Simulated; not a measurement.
**Run report: KBr, band-structure calculation (part 1 of 2)**

System: KBr (P6₃/mmc, 4 atoms in the cell).
Method: DFT, HSE06, plane waves, PAW, no spin polarisation (unnamed code).

The structure was built on a prototype by a generator. The geometry comes from this level: r2SCAN (a point of a series of strains). It belongs to a series of runs on one base structure; here: hydrostatic strain -0.3%. Figures and captions count atoms from 1; the log counts them from 0 in places.

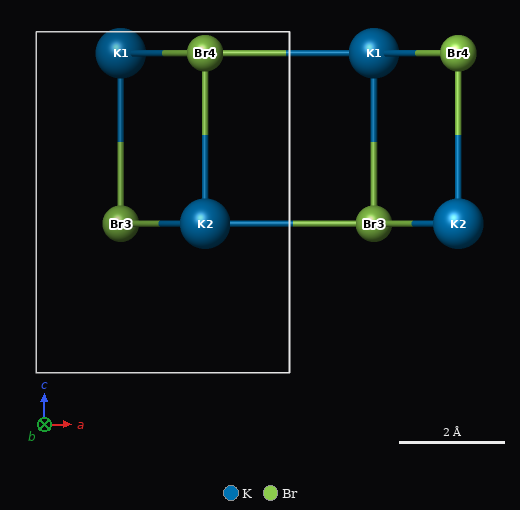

*The structure as given in the input (ball-and-stick view of the cell of the calculation, repeated 2 × 1 × 1, along the b axis; atoms are numbered from 1 in the order of the input).*

Near neighbours in the crystal (not all of them lie inside the picture): K has 5 Br at 3.23 to 3.27 Å; Br has 5 K at 3.23 to 3.27 Å.

The input
```yaml
crystal:
  lattice:
    - [5.5994782725, 0.0, 0.0]
    - [-2.7997391363, 4.8492904319, 0.0]
    - [0.0, 0.0, 6.5315469807]
  atoms:
    - { symbol: K, position: [0.3333333333, 0.6666666667, -0.0625] }
    - { symbol: K, position: [0.6666666667, 0.3333333333, 0.4375] }
    - { symbol: Br, position: [0.3333333333, 0.6666666667, 0.4375] }
    - { symbol: Br, position: [0.6666666667, 0.3333333333, 0.9375] }
kpoints:
  mp_grid: { grid: [6, 6, 4] }
  band_path:
    path:
      - [0.0, 0.0, 0.0]
      - [0.5, 0.0, 0.0]
      - [0.3333333333, 0.3333333333, 0.0]
      - [0.0, 0.0, 0.5]
      - [0.5, 0.0, 0.5]
      - [0.3333333333, 0.3333333333, 0.5]
    npoints: 1
hamiltonian:
  xc: hse06
scf:
  occupations: { method: fixed }
  n_extra_bands: 5
output:
  forces: true
  stress: true
  eigenvalues: true
  write_density: true
  write_potential: true
  elf: true
  volumetric_format: npy
```

Launched with:
```bash
dft run input.yaml --threads 4 --pin off --max-ram 3686MiB --backend cpu --events-out ev --progress --plain --runs-dir out
```

What the program printed
```
Warning: output.stress: scf.convergence.dr2_threshold = 1e-7 eV (the SCF's general default) is looser than the 4e-10 eV advised for a printed stress (1e-10 eV for each atom of the cell: 4). What an SCF threshold leaves in a stress goes as its square root, and in the free energy as the threshold itself, and one threshold admits the most on a small cell: of the crystals measured, under no hybrid functional and no lock of the moments, on runs that ended without the residual-converged pass, on stresses that held no estimate of that error, the worst erred by over 100 MPa in a component at 1e-7 eV an atom and by under 5 at 1e-10. Set scf.convergence.dr2_threshold to 4e-10 eV or tighter. The threshold is an SCF's pass mark: one that does not reach it within its budget of iterations ends unconverged, or closes short of it on a stop that the run arms, and scf.convergence.dr2_threshold's page says what that costs each kind of run
Warning: output.stress: scf.exx.energy_threshold = 1e-6 eV is looser than the 4e-8 eV advised for a stress under a hybrid functional (1e-8 eV for each atom of the cell: 4). Every SCF of the exchange loop can meet its threshold on dr2 while the loop round them stops early: no threshold on dr2 bounds what that leaves in the stress. Set scf.exx.energy_threshold to 4e-8 eV or tighter. The threshold is the loop's pass mark: a loop that does not reach it within its budget of cycles ends unconverged, and scf.exx.energy_threshold's page has the law
scf.n_extra_bands = 5 over 16 filled bands (N_el = 32.0): the run solves 21 bands
Engine: dft, aarch64-unknown-linux-gnu
Pseudopotentials: kind: paw
Pseudopotential: K, paw, valence charge 9, recommended cutoff 420 eV (normal), K.paw
Pseudopotential: Br, paw, valence charge 7, recommended cutoff 420 eV (normal), Br.paw
Functional definition: HSE06
  parameter a = 0.25
  parameter omega = 0.11/bohr
  exchange = pbe_x - a*pbe_x_sr(omega) + a*exact_x_sr(omega)
  correlation = pbe_c
davidson cushion auto → on  (no smearing: the cushion is to keep the highest requested band from converging to the state above it; pin scf.eigensolver.cushion to override)
Crystal: 4 atoms, lattice volume = 177.354 Å³
Basis set: ecut = 420 eV, 3453 PW (Γ), exchange–correlation on 80×80×90 points (8 copies of the dense FFT grid, shifted against one another)
Bands: 21, of which v1, the nominal top of the filled ones, is band 16 counted from 1 (15 counted from 0)
Symmetry: 24 space group operations
Space group: P63/mmc (ITA 194), of the structure as read, at distance tolerance 5.6e-5 Å
k-points: 21 of 144
Non-local potential: K, projectors of the file, l = 0: 3, l = 1: 2, l = 2: 2
Non-local potential: Br, projectors of the file, l = 0: 2, l = 1: 2, l = 2: 2
PAW form: soft (Blöchl's): semilocal exchange-correlation on the pseudo side does not see the compensation charge
PAW frozen core: K, regenerated for the run's functional, and the local potential with it (the file was generated under x = pbe(κ = 0.804, μ = 0.2195149727645171), c = pbe(β = 0.06672455060314922))
PAW frozen core: Br, regenerated for the run's functional, and the local potential with it (the file was generated under x = pbe(κ = 0.804, μ = 0.2195149727645171), c = pbe(β = 0.06672455060314922))
PAW one-centre angular grid: K, 110 points (default); XC on 64 Gauss nodes
PAW one-centre angular grid: Br, 110 points (default); XC on 64 Gauss nodes
Initial density: superposition of atomic densities (neutral atoms: chi_scale 0, normalization atom), corrected by the library's trained network
Initial wavefunctions: pseudopotential atomic-orbital guess
Functional: x = pbe(κ = 0.804, μ = 0.2195149727645171), c = pbe(β = 0.06672455060314922), warm-up for x = pbe(κ = 0.804, μ = 0.2195149727645171) + 0.25 (exact − pbe) at short range (hse, ω = 0.20786987370883472 Å⁻¹), c = pbe(β = 0.06672455060314922); HSE06 as pw.x's `hse` composes it (authors' and Libxc's form: `xc: wpbeh`)
SCF iter   1: F=—  HF=-8648.821186 eV  |F-HF|=—  |Δ(HF+E_count)|=         —  Δρ=1.13e-3  dr2=3.25e-3  ethr=1.77e-3  ⟨swp⟩=13.8  Hψ=2445  notcnv=0
preconditioner: auto → none  [insulator: Δε(μ)=4.163 eV  Ē_g=13.805 eV  n_scr=22 (ndim 8)  ℏωp=14.8 eV  f_vac=0.238]
iter 2 solved again at ethr=3.79e-7 eV; its pass at ethr=1.01e-5 eV (dr2=1.21e-4 eV) is discarded
SCF iter   2: F=-8648.821917 eV  HF=-8648.821907 eV  |F-HF|=9.45e-6  |Δ(HF+E_count)|=   7.21e-4  Δρ=2.30e-4  dr2=1.21e-4  ethr=3.79e-7  ⟨swp⟩=5.1  Hψ=2953  notcnv=0  defer=20
SCF 1 stopped early in 2 iterations: F = -8648.821917 eV  dr2 = 1.21e-4
  greatest PAW one-centre occupation: 0.987 electrons in one spin orbital (limit 2), on the K atom at site 1 (counted from 0), in its partial waves of l = 0
Initial density: handed on by an earlier stage of this run
Initial wavefunctions: those handed on with the density
Functional: x = pbe(κ = 0.804, μ = 0.2195149727645171) + 0.25 (exact − pbe) at short range (hse, ω = 0.20786987370883472 Å⁻¹), c = pbe(β = 0.06672455060314922); HSE06 as pw.x's `hse` composes it (authors' and Libxc's form: `xc: wpbeh`)
Exchange kernel: α = 0.2500, screened, ω = 0.2079 Å⁻¹, Wigner–Seitz truncation, v(0) = 1046.9187 eV·Å³, q-mesh 6×6×4, nearest image of the exchange supercell L = 26.13 Å, pair-density grid 25×25×32, without the augmentation charges, whose exchange is taken in its separable form by FFT convolution over the k-point mesh (sized by the pseudopotential files, 36×36×45 at the most), smooth part of the exact exchange by density-matrix convolution
Frozen-core exchange: fock
SCF iter   1: F=—  HF=-8654.631055 eV  |F-HF|=—  |Δ(HF+E_count)|=         —  Δρ=2.63e-3  dr2=1.17e-2  ethr=3.79e-6  ⟨swp⟩=9.5  Hψ=2544  notcnv=0
preconditioner: auto → none  [insulator: Δε(μ)=5.353 eV  Ē_g=15.561 eV  n_scr=22 (ndim 8)  ℏωp=14.8 eV  f_vac=0.238]
SCF iter   2: F=—  HF=-8654.627247 eV  |F-HF|=—  |Δ(HF+E_count)|=   3.81e-3  Δρ=1.15e-3  dr2=1.60e-3  ethr=3.79e-6  ⟨swp⟩=4.7  Hψ=1443  notcnv=0
SCF iter   3: F=—  HF=-8654.630702 eV  |F-HF|=—  |Δ(HF+E_count)|=   3.46e-3  Δρ=4.14e-4  dr2=3.80e-4  ethr=3.79e-6  ⟨swp⟩=4.9  Hψ=1380  notcnv=0  defer=20
SCF iter   4: F=—  HF=-8654.630571 eV  |F-HF|=—  |Δ(HF+E_count)|=   1.31e-4  Δρ=3.14e-5  dr2=4.93e-6  ethr=1.15e-6  ⟨swp⟩=3.0  Hψ=1195  notcnv=0
SCF iter   5: F=-8654.630610 eV  HF=-8654.630609 eV  |F-HF|=4.26e-7  |Δ(HF+E_count)|=   3.76e-5  Δρ=2.05e-5  dr2=1.60e-6  ethr=7.08e-9  ⟨swp⟩=6.5  Hψ=1848  notcnv=0  defer=17
SCF 2 stopped early in 5 iterations: F = -8654.630610 eV  dr2 = 1.60e-6
  greatest PAW one-centre occupation: 0.989 electrons in one spin orbital (limit 2), on the K atom at site 1 (counted from 0), in its partial waves of l = 0
hybrid outer 1: dexx = +4.785e-3 eV, tail = 2.06e-5 eV
Exchange kernel: α = 0.2500, screened, ω = 0.2079 Å⁻¹, Wigner–Seitz truncation, v(0) = 1046.9187 eV·Å³, q-mesh 6×6×4, nearest image of the exchange supercell L = 26.13 Å, pair-density grid 25×25×32, without the augmentation charges, whose exchange is taken in its separable form by FFT convolution over the k-point mesh (sized by the pseudopotential files, 36×36×45 at the most), smooth part of the exact exchange by density-matrix convolution
Frozen-core exchange: fock
SCF iter   1: F=—  HF=-8654.631134 eV  |F-HF|=—  |Δ(HF+E_count)|=         —  Δρ=2.98e-5  dr2=4.74e-7  ethr=3.21e-7  ⟨swp⟩=4.2  Hψ=1312  notcnv=0
preconditioner: auto → none  [insulator: Δε(μ)=5.314 eV  Ē_g=15.556 eV  n_scr=22 (ndim 8)  ℏωp=14.8 eV  f_vac=0.246]
SCF iter   2: F=—  HF=-8654.631134 eV  |F-HF|=—  |Δ(HF+E_count)|=   5.69e-8  Δρ=1.22e-5  dr2=7.52e-8  ethr=1.18e-9  ⟨swp⟩=5.4  Hψ=1380  notcnv=0  defer=17
SCF iter   3: F=—  HF=-8654.631134 eV  |F-HF|=—  |Δ(HF+E_count)|=   8.15e-9  Δρ=2.35e-6  dr2=1.66e-8  ethr=2.16e-10  ⟨swp⟩=3.3  Hψ=1309  notcnv=0  defer=2
SCF iter   4: F=-8654.631134 eV  HF=-8654.631134 eV  |F-HF|=2.24e-9  |Δ(HF+E_count)|=   3.38e-9  Δρ=1.34e-6  dr2=7.50e-9  ethr=3.30e-11  ⟨swp⟩=3.0  Hψ=1019  notcnv=0  defer=2
SCF 3 converged in 4 iterations: F = -8654.631134 eV  dr2 = 7.50e-9
  Residual-converged pass: ⟨swp⟩=3.0  Hψ=1007  notcnv=0  max |occ|·‖R‖ = 2.3e-6 eV (tolerance 2.4e-6 eV)  dr2=7.23e-9  dr2_onsite=1.35e-10  max |Δocc| = 0.0e0
```

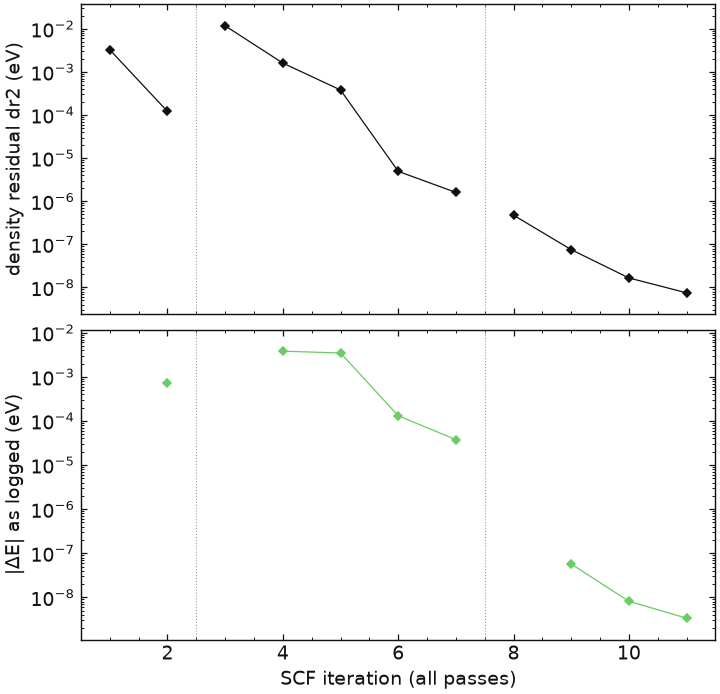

*Convergence of the self-consistent field: density residual dr2 and size of the energy change against the SCF iteration. The run starts with a semilocal functional; after that each stretch between dotted lines is one SCF of the hybrid functional between two exact rebuilds of the exchange operator by the outer loop. Early passes are stopped at a loose threshold.*

The passes take 2, 5 and 4 iterations.

```
hybrid outer 2: dexx = +2.809e-7 eV, tail = 2.41e-8 eV, Δε = 1.40e-3 eV (about 4.53e-5 eV left of the loop's levels)
the search or the solves at the SCF's close seem to have found levels that the self-consistency loop had missed (the run counts 3). By its estimate they hold under 1e-12 electrons; where the run keeps them, the occupations were computed again with them
NSCF: frozen V_eff on 6 k-points
WARN: The input density's exchange-correlation potential varies sharply where the density is thin. Do not read a vacuum level from v_tot or v_xc, or from such a field of the output density. On a cell that repeats whose density bears no net charge and no dipole along the vacuum's axis use v_es (v_loc + v_h of the components); under efield.dipole_correction with no amplitude use v_es + v_field, which holds any external_charges[].barrier, or the levels of the report's work_function block, which leave it out; under a non-zero efield.amplitude the vacuum is tilted and has no level; on a cell that repeats and bears such a dipole with no correction it is tilted too, and efield.dipole_correction with no amplitude gives each side of its ramp a level where efield: is served; in a cell that repeats whose density bears a net charge (total_charge, or a fill off its count) it is curved and has none; of a slab under crystal.periodic whose density bears no net charge use v_es, which has a level on each side, short of where the two are joined; of another it falls or rises all the way out and has none; of a slab beside external_charges read slab_vacuum_level instead, which it has where they leave it neutral. The grid or the basis barely resolves most such structure, and the values can differ between equally converged runs; as a rule a tighter scf.convergence.dr2_threshold does not remove it. Where the density itself ripples (under the LDA too) a higher basis.ecutwfc lessens it. The files hold the spikes' plane waves up to the density's cutoff. Files: v_tot and the like, and their columns of v_z.tsv (output.write_potential); v_xc and the like, and their columns of v_comp_z.tsv (output.write_potential_components); where files of the output density stand in their place, no point of their own thin density is over the threshold below, and this is of outcome.potential() and, of a run that writes arrays (npy), the arrays of these names. Measured: with its Gaussian average of σ = 0.25 Å subtracted twice, the exchange-correlation potential is over 0.1 eV at 115 of the grid points where the equally averaged density (valence and model cores) is under 1e-3 e/Å³, and 2.46 eV at the most among them, at an averaged density of 8.6e-4 e/Å³. See output.write_potential in the manual, Limitations
hybrid SCF converged: 2 outer / 9 inner (+2 warm-up), last move |dexx| = 2.81e-7 eV, tail = 2.41e-8 eV
Stability not checked: this state was not tested for a lower state beside it, because the functional holds exact exchange (a hybrid, or Hartree-Fock), whose exchange loop this test does not read (fock_operator; see scf.lower_state_search)
Free energy (F): -8654.631135 eV
Frozen-core exchange: fock
Harris-Foulkes:  -8654.631135 eV  (|F-HF|=2.24e-9)
Internal energy: -8654.631135 eV  (E = F + TS)
E sigma→0 (E₀):  -8654.631135 eV
Fermi energy:    -1.074012 eV
--- Per-component energies (eV) ---
  E_band       = -359.730080
  E_kinetic    = 776.420901
  E_local      = -2007.194759  (includes V_loc(G=0)·N_el)
  E_nonlocal   = 165.087000
  E_hartree    = 688.352543
  E_xc         = -633.847997
  E_vxc        = -429.333001  (∫ρ·V_xc dr)
  E_exx        = -74.775838  (= α·E_x^exact, valence–valence)
  E_paw        = -6154.667425  (= ΣΔE_a)
  E_vpaw       = -91.861922  (= ΣTr[D̂ρ^β])
  E_aug_tail   = -0.000007  (compensation charges beyond the density's cutoff)
  E_ewald      = -1412.996858
  E_core_change = -1.008691  (= ΣΔE_core)
  E_smearing   = -0.000000  (= −TS)
  E_closure    = -0.000004  (closes the sum)
  Σ components = -8654.631135   (vs F -8654.631135, Δ=-1.82e-12)
--- Forces (eV/Å), atoms counted from 1 ---
  atom   1  K      0.00000000     0.00000000     0.00000000
  atom   2  K     -0.00000000     0.00000000    -0.00000000
  atom   3  Br     0.00000000     0.00000000     0.00000000
  atom   4  Br    -0.00000000    -0.00000000    -0.00000000
  max |Σ_I F_I| component: 4.63e-18 eV/Å
--- Stress (GPa, compression-positive) ---
        0.317987       0.000000       0.000000
        0.000000       0.317987       0.000000
        0.000000       0.000000       0.436330
  P = ⅓ Tr σ = 0.3574 GPa (3.574 kbar)
--- Band table (eV; the first three rows and the last of 21) ---
```

Run time: the HSE06 single point behind this (4 atoms in its input) took 3.3 min of wall time on 4 threads of Arm Neoverse N1, with a peak memory of 2.8 GiB. The host was shared, and the unnamed code was a development build.
